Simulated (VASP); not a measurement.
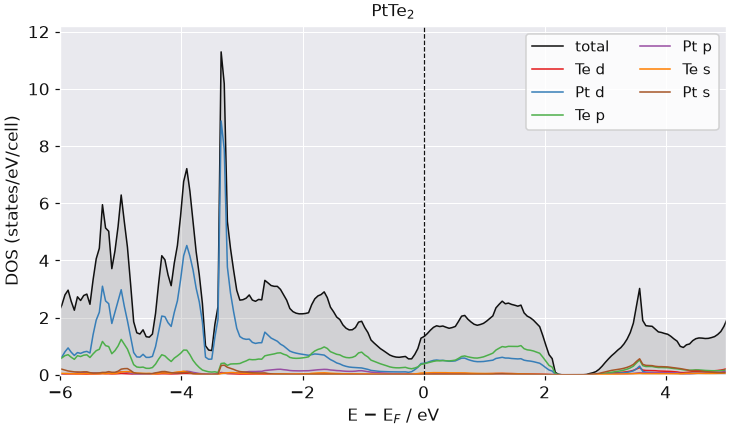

Density of states. Energies are counted from the Fermi level. The partial curves are projected inside the PAW spheres; the rest of the total lies in parts that aren't drawn and between the spheres.

System: CdI2-type PtTe2, space group P-3m1 (No. 164), 3 atoms in the cell.

```xyz
3
Lattice="4.0872 0.0000 0.0000 -2.0436 3.5396 0.0000 0.0000 0.0000 5.3678" Properties=species:S:1:pos:R:3 pbc="T T T"
Te    2.0436    1.1799    4.0068
Te    0.0000    2.3597    1.3610
Pt    0.0000    0.0000    0.0000
```

Level of theory: PBE, VASP PAW PBE potentials, release 64 (Te, Pt), no spin polarisation, no spin-orbit coupling, 10×10×6 k mesh in the self-consistent step, 520 eV cutoff, Gaussian smearing of 0.1 eV; code VASP 6.6.1.

What is the density of states at the Fermi level?

It is a metal. The density of states is about 1.3 per eV and cell at the Fermi level (mean within 0.1 eV) and changes fast nearby: within 0.3 eV it runs from 0.56 to 1.7 per eV and cell.

What carries the states at the Fermi level?

By projected weight, the states within 0.3 eV of the Fermi level are Te p (44 %) and Pt d (42 %).

Where is the tallest peak in the window, and which states make it?

The tallest peak in the window is at −3.3 eV; by projected weight it is Pt d (88 %).

The density of states was taken on a 15×15×9 mesh with the tetrahedron method. Spin-orbit coupling is left out, which matters for Pt and Te.

The VASP run behind this (3 atoms in its input) needed 78 s of wall time on 8 MPI ranks of Intel Xeon Platinum 8375C (Ice Lake). Command: `mpirun -np 8 vasp_std > vasp.out`. The host was shared, so the time is rough.
